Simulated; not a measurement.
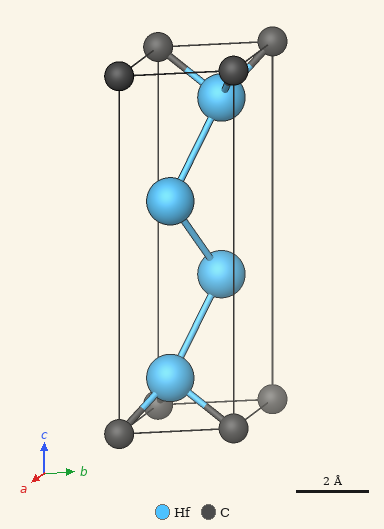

A ball-and-stick rendering, viewed slightly off an axis. The frame is the conventional unit cell; atoms at its boundary are shown with their periodic copies. Cell: a = 3.25 Å, b = 3.25 Å, c = 10.36 Å, α = 90.00°, β = 90.00°, γ = 120.00°.

The model was built from a structure type filled with these elements by a generator (whether the compound takes this form wasn't checked). Earlier steps of the study, as a rule a relaxation of our own, may have changed the cell and positions, so they can lie some per cent off the listed ones. It was run through an electronic-structure code as a DFT input.

Summary of the structure:

It has the composition Hf₄C. It belongs to space group P-3m1 (No. 164) and has a primitive hexagonal lattice. With Z = 1, the cell contains 4 Hf, 1 C. Counting atoms within bonding range gives coordination numbers of Hf 12 to 15 (mean 13.5) and C 6.

The calculation used an electronic-structure code, DFT PBE, scalar-relativistic, plane waves, PAW, with plane-wave cutoff 420 eV, a 12×12×4 k-point grid, Gaussian smearing of 0.1 eV, no spin polarisation.

How large a gap does the method give, if there is one?

No gap: in this calculation bands cross the Fermi level.

State the Bader charges by element.

Hf -0.16 to +1.21 e; C -2.10 e.

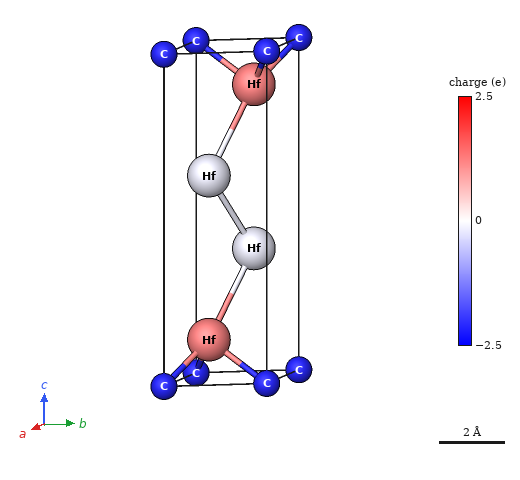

The atoms coloured by those charges. The run's cell of 5 atoms is drawn.

Is the structure in equilibrium?

Yes. All forces vanish to within 0.01 eV/Å. The pressure is 0.0 GPa, close to zero.

Cost: the PBE single point behind this (5 atoms in its input) took 3.7 min of wall time on one thread of Intel Xeon at 2.5 GHz (Skylake/Cascade Lake), with a peak memory of 0.74 GiB. Launch command: `dft run input.yaml --threads 1 --pin off --max-ram 2560MiB --backend cpu --events-out ev --progress --plain --runs-dir out`. The host was shared, so the time is rough. The program was a development build.
